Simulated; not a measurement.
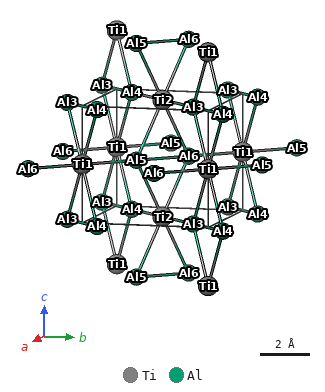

A crystal of TiAl$_{2}$ (a generated structure, set up in P4_2/mnm), before the relaxation. Style: ball-and-stick. Shown: the cell of the calculation, slightly off an axis.

Method: DFT PBE, scalar-relativistic, plane waves, PAW.

Input file:
```yaml
crystal:
  lattice:
    - [5.3613134511, 0.0, 0.0]
    - [0.0, 5.3613134511, 0.0]
    - [0.0, 0.0, 4.8445010731]
  atoms:
    - { symbol: Ti, position: [0.0, 0.0, 0.5] }
    - { symbol: Ti, position: [0.5, 0.5, 0.0] }
    - { symbol: Al, position: [0.8368980413, 0.8368980413, 0.0] }
    - { symbol: Al, position: [0.1631019587, 0.1631019587, 0.0] }
    - { symbol: Al, position: [0.6631019587, 0.3368980413, 0.5] }
    - { symbol: Al, position: [0.3368980413, 0.6631019587, 0.5] }
basis:
  ecutwfc: 420
kpoints:
  mp_grid: { grid: [8, 8, 8] }
hamiltonian:
  xc: pbe
scf:
  occupations: { method: gaussian, width: 0.1 }
output:
  forces: true
  stress: true
  eigenvalues: true
  write_density: true
  write_potential: true
  elf: true
  volumetric_format: npy
relax:
  adjacent_minimum: "off"
  f_tol: 0.01
  max_steps: 80
  cell: { stress_tol: 0.05 }
```

Run as
```bash
dft run input.yaml --threads 1 --pin off --max-ram 2560MiB --backend cpu --events-out ev --progress --plain --runs-dir out
```

Predict the outcome.

The atoms keep their places relative to the cell (all moves are under 0.005 Å). Cell: a = b unchanged at 5.361 Å, c 4.845 → 4.868 Å (+0.5 %). Volume +0.5 %. Near-neighbour distances that change, for instance: Ti1–Al3 2.720 → 2.729 Å, Al3–Al4 2.473 → 2.468 Å. The space group stays P4_2/mnm (No. 136). Over 2 accepted moves (3 points after the start) the energy falls by 0.3 meV per atom. The largest force component goes from 0.021 to 0.0015 eV/Å. The pressure goes from 0.27 to −0.01 GPa. At 1 point the geometry stayed and the basis and grid were re-selected for the new cell (energy shift of less than 0.05 meV per atom at most each time). Cost: 69 s on 1 thread of Arm Neoverse V1, on a shared host, peak memory 0.52 GiB.

History of the run:

| step | E − E(0), meV/atom | largest force component, eV/Å | pressure, GPa | volume, Å³/atom | note |
| --- | --- | --- | --- | --- | --- |
| 0 | 0.00 | 0.0213 | 0.27 | 23.208 |  |
| 1 | -0.21 | 0.0076 | -0.13 | 23.364 |  |
| 2 | -0.26 | 0.0015 | -0.01 | 23.317 |  |
| 3 | -0.28 | 0.0015 | -0.01 | 23.317 | same geometry, new basis |

The structure at the end:

```xyz
6
Lattice="5.3609 0.0000 0.0000 0.0000 5.3609 0.0000 0.0000 0.0000 4.8678" Properties=species:S:1:pos:R:3 pbc="T T T"
Ti    0.0000    0.0000    2.4339
Ti    2.6805    2.6805    0.0000
Al    4.4885    4.4885    0.0000
Al    0.8724    0.8724    0.0000
Al    3.5529    1.8081    2.4339
Al    1.8081    3.5529    2.4339
```
